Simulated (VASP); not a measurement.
**Geometry relaxation of GeP$_{3}$ (part 1 of 2)**

System: GeP$_{3}$ (R-3m, 8 atoms in the cell).
Method: Kohn-Sham DFT of a periodic cell, PBE, VASP PAW PBE potentials, recommended, no spin polarisation (VASP 6.6.1).

The structure was built on a prototype by a generator; it need not be a known phase.

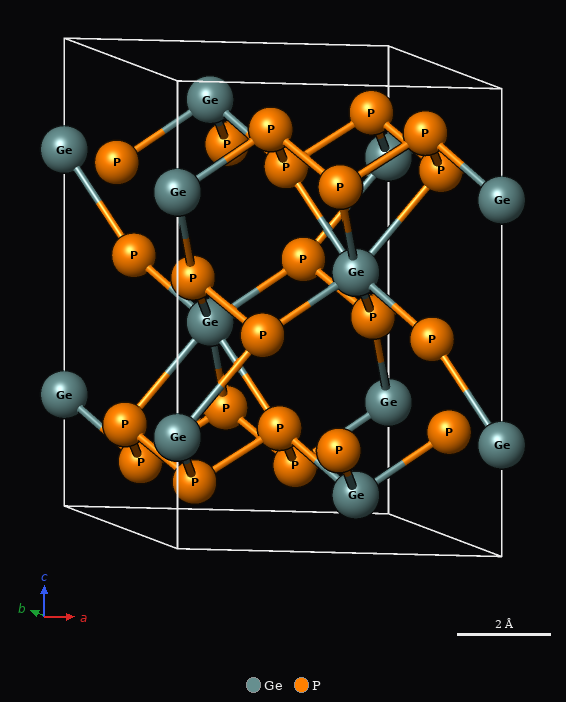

Fig. 1: The starting structure (ball-and-stick view of the cell 3 times as large as that of the calculation, set on its symmetry axes, seen slightly off an axis).

**INCAR**
```
PREC = Accurate
ENCUT = 520
EDIFF = 1E-7
ISMEAR = 0
SIGMA = 0.1
LREAL = False
LASPH = True
NELM = 120
ALGO = Normal
ISIF = 3
LWAVE = False
LCHARG = False
GGA = PE
IBRION = 2
NSW = 60
EDIFFG = -0.005
POTIM = 0.3
KPAR = 8
```

**KPOINTS**
```
regular mesh
0
Gamma
  6 6 6
```

**POSCAR**
```
GeP3                                    
1.0
    3.5428308357      2.0454543373      3.3906281822
   -3.5428308357      2.0454543373      3.3906281822
   -0.0000000000     -4.0909086747      3.3906281822
  Ge              P             
     2     6
Direct
     0.7619718585697639    0.7619718585697639    0.7619718585697639
     0.2380281414302361    0.2380281414302361    0.2380281414302361
     0.2880152376897042    0.2880152376897042    0.7650960479795181
     0.2349039520204830    0.7119847623102948    0.7119847623102959
     0.7650960479795169    0.2880152376897052    0.2880152376897042
     0.7119847623102959    0.7119847623102959    0.2349039520204819
     0.7119847623102948    0.2349039520204830    0.7119847623102959
     0.2880152376897052    0.7650960479795169    0.2880152376897042
```

Run as:
```bash
cat potpaw_PBE.64/Ge_d/POTCAR potpaw_PBE.64/P/POTCAR > POTCAR
mpirun -np 8 vasp_std > vasp.out
```

**OSZICAR**
```
N       E                     dE             d eps       ncg     rms          rms(c)
DAV:   1     0.523429183910E+03    0.52343E+03   -0.26749E+04  2678   0.300E+03
DAV:   2     0.534602981759E+02   -0.46997E+03   -0.45985E+03  2200   0.778E+02
DAV:   3    -0.357690544667E+02   -0.89229E+02   -0.87233E+02  2600   0.186E+02
DAV:   4    -0.414065754362E+02   -0.56375E+01   -0.55508E+01  2776   0.507E+01
DAV:   5    -0.415694478915E+02   -0.16287E+00   -0.16211E+00  2896   0.887E+00    0.117E+01
DAV:   6    -0.413600788102E+02    0.20937E+00   -0.49230E-01  3022   0.422E+00    0.681E+00
DAV:   7    -0.413283390888E+02    0.31740E-01   -0.28413E-01  3024   0.230E+00    0.102E+00
DAV:   8    -0.413258566454E+02    0.24824E-02   -0.46947E-02  2736   0.147E+00    0.329E-01
DAV:   9    -0.413263221557E+02   -0.46551E-03   -0.42191E-03  2760   0.358E-01    0.156E-01
DAV:  10    -0.413263948137E+02   -0.72658E-04   -0.31394E-04  2994   0.131E-01    0.654E-02
DAV:  11    -0.413264468406E+02   -0.52027E-04   -0.75229E-05  2688   0.594E-02    0.177E-02
DAV:  12    -0.413264478989E+02   -0.10583E-05   -0.76753E-06  2860   0.194E-02    0.157E-02
DAV:  13    -0.413264485861E+02   -0.68715E-06   -0.35843E-06  2384   0.827E-03    0.224E-03
DAV:  14    -0.413264483366E+02    0.24949E-06   -0.65326E-07  2422   0.453E-03    0.156E-03
DAV:  15    -0.413264483446E+02   -0.80136E-08   -0.93739E-08  1740   0.209E-03
   1 F= -.41326448E+02 E0= -.41320420E+02  d E =-.413264E+02
       N       E                     dE             d eps       ncg     rms          rms(c)
DAV:   1    -0.413264597681E+02   -0.11432E-04   -0.22554E-04  3084   0.136E-01    0.143E-02
DAV:   2    -0.413264565334E+02    0.32347E-05   -0.12716E-05  2968   0.377E-02    0.739E-03
DAV:   3    -0.413264550941E+02    0.14393E-05   -0.26720E-06  2736   0.191E-02    0.183E-03
DAV:   4    -0.413264548024E+02    0.29178E-06   -0.15655E-07  1418   0.414E-03    0.896E-04
DAV:   5    -0.413264546041E+02    0.19831E-06   -0.37317E-08  1292   0.187E-03    0.328E-04
DAV:   6    -0.413264545671E+02    0.36924E-07   -0.87403E-09  1292   0.934E-04
   2 F= -.41326455E+02 E0= -.41320431E+02  d E =-.622253E-05
```

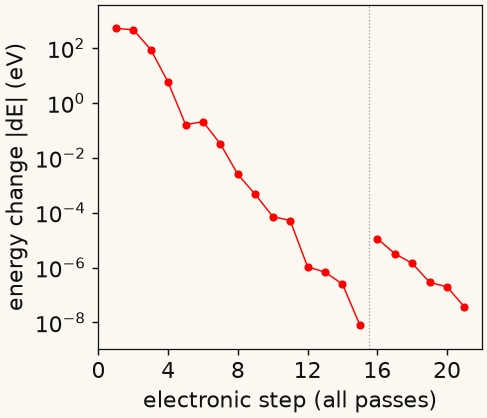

Fig. 2: Convergence of the self-consistent field: energy change |dE| against the electronic step. Each stretch between dotted lines is the SCF of one geometry step of a relaxation. The 2 ionic steps take 6 to 15 electronic steps each.

**Parts of OUTCAR**
```
PREC = Accurate
   ENCUT = 520
   EDIFF = 1E-7
   ISMEAR = 0
   LREAL = False
   LASPH = True
   NELM = 120
   ISIF = 3
   GGA = PE
   IBRION = 2
   NSW = 60
   EDIFFG = -0.005
   POTIM = 0.3

 ion  position               nearest neighbor table
   1  0.762  0.762  0.762-   4 2.49   7 2.49   6 2.49   7 2.89   4 2.89   6 2.89
   2  0.238  0.238  0.238-   5 2.49   8 2.49   3 2.49   8 2.89   5 2.89   3 2.89
   3  0.288  0.288  0.765-   4 2.23   7 2.23   2 2.49   2 2.89
   4  0.235  0.712  0.712-   3 2.23   8 2.23   1 2.49   1 2.89
   5  0.765  0.288  0.288-   6 2.23   7 2.23   2 2.49   2 2.89
   6  0.712  0.712  0.235-   5 2.23   8 2.23   1 2.49   1 2.89
   7  0.712  0.235  0.712-   3 2.23   5 2.23   1 2.49   1 2.89
   8  0.288  0.765  0.288-   6 2.23   4 2.23   2 2.49   2 2.89

  LATTYP: Found a trigonal (rhomboedric) cell.
 ALAT       =     5.3133692932
 COS(alpha) =     0.1108176685

  Lattice vectors:

 A1 = (   3.5428308357,   2.0454543373,   3.3906281822)
 A2 = (  -3.5428308357,   2.0454543373,   3.3906281822)
 A3 = (   0.0000000000,  -4.0909086747,   3.3906281822)

Analysis of symmetry for initial positions (statically):
=====================================================================
 Subroutine PRICEL returns:
 Original cell was already a primitive cell.

 Routine SETGRP: Setting up the symmetry group for a
 trigonal (rhombohedral) supercell.

 Subroutine GETGRP returns: Found 12 space group operations
 (whereof 12 operations were pure point group operations)
 out of a pool of 12 trial point group operations.

The static configuration has the point symmetry D_3d.

Analysis of symmetry for dynamics (positions and initial velocities):
=====================================================================
 Subroutine PRICEL returns:
 Original cell was already a primitive cell.

 Routine SETGRP: Setting up the symmetry group for a
 trigonal (rhombohedral) supercell.

 Subroutine GETGRP returns: Found 12 space group operations
 (whereof 12 operations were pure point group operations)
 out of a pool of 12 trial point group operations.

The dynamic configuration has the point symmetry D_3d.

 Subroutine INISYM returns: Found 12 space group operations
 (whereof 12 operations are pure point group operations),
 and found     1 'primitive' translations

----------------------------------------------------------------------------------------

                                     Primitive cell

  volume of cell :     147.4252

  direct lattice vectors                    reciprocal lattice vectors
     3.542830836  2.045454337  3.390628182     0.141130080  0.081481490  0.098310200
    -3.542830836  2.045454337  3.390628182    -0.141130080  0.081481490  0.098310200
     0.000000000 -4.090908675  3.390628182     0.000000000 -0.162962980  0.098310200

  length of vectors
     5.313369293  5.313369293  5.313369294     0.190320330  0.190320330  0.190320330

  position of ions in fractional coordinates (direct lattice)
     0.761971859  0.761971859  0.761971859
     0.238028141  0.238028141  0.238028141
     0.288015238  0.288015238  0.765096048
     0.234903952  0.711984762  0.711984762
     0.765096048  0.288015238  0.288015238
     0.711984762  0.711984762  0.234903952
     0.711984762  0.234903952  0.711984762
     0.288015238  0.765096048  0.288015238

  ion indices of the primitive-cell ions
   primitive index   ion index
                 1           1
                 2           2
                 3           3
                 4           4
                 5           5
                 6           6
                 7           7
                 8           8

----------------------------------------------------------------------------------------

 KPOINTS: regular mesh

Automatic generation of k-mesh.
 Grid dimensions read from file:
 generate k-points for:    6    6    6

 Generating k-lattice:

  Cartesian coordinates                     Fractional coordinates (reciprocal lattice)
     0.023521680  0.013580248  0.016385033     0.166666667  0.000000000  0.000000000
    -0.023521680  0.013580248  0.016385033     0.000000000  0.166666667  0.000000000
     0.000000000 -0.027160497  0.016385033     0.000000000  0.000000000  0.166666667

  Length of vectors
     0.031720055  0.031720055  0.031720055

  Shift w.r.t. Gamma in fractional coordinates (k-lattice)
     0.000000000  0.000000000  0.000000000

 Subroutine IBZKPT returns following result:
 ===========================================

 Found     32 irreducible k-points:

 Following reciprocal coordinates:
            Coordinates               Weight
  0.000000  0.000000  0.000000      1.000000
  0.166667  0.000000  0.000000      6.000000
  0.333333  0.000000  0.000000      6.000000
  0.500000  0.000000  0.000000      3.000000
  0.166667  0.166667  0.000000      6.000000
  0.333333  0.166667  0.000000     12.000000
  0.500000  0.166667  0.000000     12.000000
 -0.333333  0.166667 -0.000000     12.000000
 -0.166667  0.166667  0.000000      6.000000
  0.333333  0.333333  0.000000      6.000000
  0.500000  0.333333  0.000000     12.000000
 -0.333333  0.333333  0.000000      6.000000
  0.500000  0.500000  0.000000      3.000000
  0.166667  0.166667  0.166667      2.000000
  0.333333  0.166667  0.166667      6.000000
  0.500000  0.166667  0.166667      6.000000
 -0.333333  0.166667  0.166667      6.000000
 -0.166667  0.166667  0.166667      6.000000
  0.333333  0.333333  0.166667      6.000000
  0.500000  0.333333  0.166667     12.000000
 -0.333333  0.333333  0.166667     12.000000
 -0.166667  0.333333  0.166667     12.000000
  0.500000  0.500000  0.166667      6.000000
 -0.333333  0.500000  0.166667     12.000000
 [... further k-points ...]
   k-points           NKPTS =     32   k-points in BZ     NKDIM =     32   number of bands    NBANDS=     34
   number of dos      NEDOS =    301   number of ions     NIONS =      8
   total plane-waves  NPLWV =  64000
   dimension x,y,z NGX =    40 NGY =   40 NGZ =   40
   dimension x,y,z NGXF=    80 NGYF=   80 NGZF=   80
   ions per type =               2   6
   NGX,Y,Z   is equivalent  to a cutoff of  12.52, 12.52, 12.52 a.u.
   NGXF,Y,Z  is equivalent  to a cutoff of  25.03, 25.03, 25.03 a.u.
 SYSTEM =  unknown system
   PREC   = accura    normal or accurate (medium, high low for compatibility)
   ISTART =      0    job   : 0-new  1-cont  2-samecut
   ICHARG =      2    charge: 1-file 2-atom 10-const
   ISPIN  =      1    spin polarized calculation?
   LNONCOLLINEAR =      F non collinear calculations
   LSORBIT =      F    spin-orbit coupling
   LASPH  =      T    aspherical Exc in radial PAW
   ENCUT  =  520.0 eV  38.22 Ry    6.18 a.u.   9.88  9.88  9.88*2*pi/ulx,y,z
   NELM   =    120;   NELMIN=  2; NELMDL= -5     # of ELM steps
   EDIFF  = 0.1E-06   stopping-criterion for ELM
   LREAL  =      F    real-space projection
   EDIFFG = -.5E-02   stopping-criterion for IOM
   NSW    =     60    number of steps for IOM
   IBRION =      2    ionic relax: 0-MD 1-quasi-New 2-CG
   NFREE  =      1    steps in history (QN), initial steepest desc. (CG)
   ISIF   =      3    stress and relaxation
   ISYM   =      2    0-nonsym 1-usesym 2-fastsym
   POTIM  = 0.3000    time-step for ionic-motion
   TEBEG  =    0.0;   TEEND  =   0.0 temperature during run
   PSTRESS=    0.0 pullay stress
   NELECT =      58.0000    total number of electrons
   NUPDOWN=      -1.0000    fix difference up-down
   EMIN   =  10.00;   EMAX   =-10.00  energy-range for DOS
   EFERMI =   0.00;   METHOD = LEGACY
   ISMEAR =     0;   SIGMA  =   0.10  broadening in eV -4-tet -1-fermi 0-gaus
   EFERMI_NEDOS =   21; number of points for ismear=-14 and -15
   IALGO  =     38    algorithm
   IMIX   =      4    mixing-type and parameters
     AMIX     =   0.40;   BMIX     =  1.00
     AMIX_MAG =   1.60;   BMIX_MAG =  1.00
  volume/ion in A,a.u.               =      18.43       124.36
  Fermi-wavevector in a.u.,A,eV,Ry     =   1.199574  2.266866 19.578473  1.438977
  Thomas-Fermi vector in A             =   2.335433
   LORBIT       =      0    0 simple, 1 ext, 2 COOP (PROOUT), +10 PAW based schemes
   GGA     = PE    functional components
   LHFCALC =     F    Hartree Fock is set to
   AEXX    =    0.0000 exact exchange contribution
   IVDW    =     0    specifies the selected vdW correction
   LEPSILON=     F    determine dielectric tensor
   LRPA    =     F    only Hartree local field effects (RPA)
 conjugate gradient relaxation of ions
 non-spin polarized calculation
 Gauss-broadening in eV      SIGMA  =   0.10
  energy-cutoff  :      520.00
  volume of cell :      147.43
 maximum number of plane-waves:      4002
   NGX = 19   NGY = 19   NGZ = 19

--------------------------------------- Ionic step        1  -------------------------------------------

 number of electron      58.0000051 magnetization

 Free energy of the ion-electron system (eV)
  ---------------------------------------------------
  ext. energy  EPLUGINS =         0.00000000
  ---------------------------------------------------
  free energy    TOTEN  =       -41.32644834 eV

  energy without entropy =      -41.31439134  energy(sigma->0) =      -41.32041984

------------------------ aborting loop because EDIFF is reached ----------------------------------------

  FORCE on cell =-STRESS in cart. coord.  units (eV):
  Direction    XX          YY          ZZ          XY          YZ          ZX
  --------------------------------------------------------------------------------------
  -------------------------------------------------------------------------------------
  Total        0.0107497      0.0107497      0.0142807      0.0000000     -0.0000000      0.0000000
  in kB        0.1168246      0.1168246      0.1551991      0.0000000     -0.0000000      0.0000000
  external PRESSURE =       0.1296161 kB  Pullay stress =       0.0000000 kB

 VOLUME and BASIS-vectors are now :
 -----------------------------------------------------------------------------
  energy-cutoff  :      520.00
  volume of cell :      147.43
      direct lattice vectors                 reciprocal lattice vectors
     3.542830836  2.045454337  3.390628182     0.141130080  0.081481490  0.098310200
    -3.542830836  2.045454337  3.390628182    -0.141130080  0.081481490  0.098310200
     0.000000000 -4.090908675  3.390628182     0.000000000 -0.162962980  0.098310200

 POSITION                                       TOTAL-FORCE (eV/Angst)
```

Timing: the PBE cell relaxation behind this (8 atoms in its input) took 29 s of wall time on 8 MPI ranks of Intel Xeon 6975P-C (Granite Rapids). The host was shared with other jobs.
